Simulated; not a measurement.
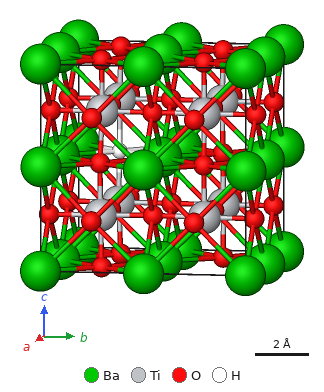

This is the input geometry for a relaxation of a defect cell of composition Ba₈Ti₈O₂₃H (cell charge −1). A ball-and-stick model of the cell of the calculation, seen slightly off an axis.

Computed with an electronic-structure code, DFT, PBEsol, PAW, plane waves.

The input:
```yaml
crystal:
  lattice:
    - [7.940420, 0.000000, 0.000000]
    - [0.000000, 7.940420, 0.000000]
    - [0.000000, 0.000000, 7.940420]
  atoms:
    - { symbol: Ba, position: [0.000445, 0.999142, 0.000310] }
    - { symbol: Ba, position: [0.000341, 0.001557, 0.504223] }
    - { symbol: Ba, position: [0.999065, 0.501581, 0.998546] }
    - { symbol: Ba, position: [0.999758, 0.500420, 0.499623] }
    - { symbol: Ba, position: [0.498090, 0.000189, 0.998258] }
    - { symbol: Ba, position: [0.495506, 0.997232, 0.501363] }
    - { symbol: Ba, position: [0.502182, 0.500285, 0.001178] }
    - { symbol: Ba, position: [0.506042, 0.499082, 0.504546] }
    - { symbol: Ti, position: [0.249322, 0.240724, 0.252908] }
    - { symbol: Ti, position: [0.248471, 0.246568, 0.751899] }
    - { symbol: Ti, position: [0.245715, 0.752141, 0.249404] }
    - { symbol: Ti, position: [0.254779, 0.747571, 0.751263] }
    - { symbol: Ti, position: [0.750142, 0.245910, 0.248312] }
    - { symbol: Ti, position: [0.746565, 0.253625, 0.750743] }
    - { symbol: Ti, position: [0.747741, 0.752915, 0.247928] }
    - { symbol: Ti, position: [0.750034, 0.752596, 0.747705] }
    - { symbol: O, position: [0.247288, 0.250897, 0.002283] }
    - { symbol: O, position: [0.253092, 0.751139, 0.996034] }
    - { symbol: O, position: [0.251824, 0.749486, 0.498130] }
    - { symbol: O, position: [0.749600, 0.250552, 0.996461] }
    - { symbol: O, position: [0.749721, 0.242499, 0.498316] }
    - { symbol: O, position: [0.747629, 0.749393, 0.994780] }
    - { symbol: O, position: [0.750513, 0.748749, 0.498753] }
    - { symbol: O, position: [0.997824, 0.246420, 0.245530] }
    - { symbol: O, position: [0.999101, 0.249020, 0.744582] }
    - { symbol: O, position: [0.000271, 0.747754, 0.249673] }
    - { symbol: O, position: [0.000840, 0.748913, 0.746600] }
    - { symbol: O, position: [0.499666, 0.248861, 0.245901] }
    - { symbol: O, position: [0.495444, 0.248687, 0.750543] }
    - { symbol: O, position: [0.496194, 0.751843, 0.252110] }
    - { symbol: O, position: [0.502781, 0.747641, 0.747226] }
    - { symbol: O, position: [0.247185, 0.995907, 0.251418] }
    - { symbol: O, position: [0.247149, 0.997508, 0.750403] }
    - { symbol: O, position: [0.250979, 0.499982, 0.251396] }
    - { symbol: O, position: [0.246886, 0.496512, 0.752963] }
    - { symbol: O, position: [0.753723, 0.995806, 0.246567] }
    - { symbol: O, position: [0.747429, 0.003598, 0.748292] }
    - { symbol: O, position: [0.748430, 0.501338, 0.250905] }
    - { symbol: O, position: [0.749399, 0.498916, 0.748211] }
    - { symbol: H, position: [0.249713, 0.245922, 0.498872] }
  symmetry: { detect: false }
kpoints:
  mp_grid: { grid: [1, 1, 1], shift: [0.25, 0.25, 0.25] }
hamiltonian:
  xc: pbesol
total_charge: -1
scf:
  occupations: { method: fermi_dirac, width: 0.01 }
relax:
  f_tol: 0.03
  max_steps: 80
  escape_saddle: false
  adjacent_minimum: "off"
output:
  forces: true
  eigenvalues: true
  populations: true
  charged_corrections: { epsilon: 300 }
```

Launched with:
```bash
dft run in.yaml --threads 7 --pin off --max-ram 13300MiB --runs-dir r --events-out ev --progress --plain
```

What does the optimiser find from here?

Answer. The energy falls by 0.627 eV per cell of the calculation in 12 geometry steps. Largest force component: 2.8 eV/Å at the start, 0.022 eV/Å at the end. Ti9 moves most: 0.14 Å roughly along [0 1 −2]. Largest moves by element: Ti 0.14 Å, O 0.08 Å, Ba 0.06 Å, H 0.02 Å. The cell doesn't change. Near-neighbour distances that change, for instance: Ba2–Ti9 3.391 → 3.517 Å, Ti9–H40 1.953 → 2.077 Å, Ba6–Ti9 3.384 → 3.496 Å, Ba7–Ti9 3.503 → 3.394 Å. Among the angles between lasting bonds that change: O32–Ti9–O34 179.3° → 172.5°, Ba6–O28–Ti9 86.9° → 93.5°, O24–Ti9–H40 91.7° → 85.7°.

Final geometry:

```
Ba Ti O H
1.0
     7.94042    0.00000    0.00000
     0.00000    7.94042    0.00000
     0.00000    0.00000    7.94042
Ba Ti O H
8 8 23 1
Direct
  0.99870 0.99596 0.99912
  0.99867 0.99682 0.49982
  0.99814 0.50033 0.99927
  0.99889 0.49957 0.49926
  0.50311 0.99530 0.99927
  0.50172 0.99672 0.49928
  0.50248 0.49973 0.99943
  0.50159 0.49972 0.49873
  0.25235 0.24823 0.23782
  0.25025 0.24609 0.76082
  0.25050 0.74914 0.25004
  0.25081 0.74439 0.74806
  0.75410 0.24752 0.25030
  0.74932 0.24779 0.74832
  0.75071 0.74767 0.24929
  0.75067 0.74759 0.74910
  0.24873 0.24965 0.99934
  0.24989 0.74808 0.99927
  0.24994 0.74865 0.49959
  0.75023 0.24851 0.99968
  0.74968 0.24846 0.49932
  0.74982 0.74858 0.99950
  0.74970 0.74866 0.49950
  0.99969 0.24876 0.25384
  0.00179 0.25273 0.74535
  0.99809 0.75109 0.24971
  0.99876 0.75023 0.75006
  0.49384 0.25120 0.25439
  0.49630 0.25025 0.74577
  0.49822 0.74976 0.24959
  0.49876 0.75144 0.74973
  0.24823 0.00212 0.25295
  0.24722 0.00452 0.74440
  0.24567 0.49663 0.25331
  0.24964 0.49869 0.74495
  0.74705 0.99969 0.24925
  0.74876 0.00027 0.74930
  0.74830 0.49970 0.24884
  0.74741 0.50038 0.74924
  0.24914 0.24828 0.49935
```

After the run, drawn alike:

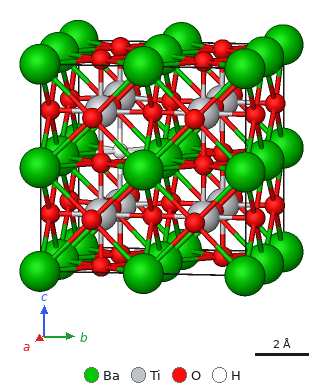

Limits of the set-up: the periodic images lie only 7.9 Å apart, so the values are limited by the cell's size; the cell is charged, on a uniform background, and energies carry no finite-size correction.

The PBEsol relaxation behind this (40 atoms in its input) took 45 s on 7 threads of Arm Neoverse V2. The host was shared, so the time is rough. The program was a development build.
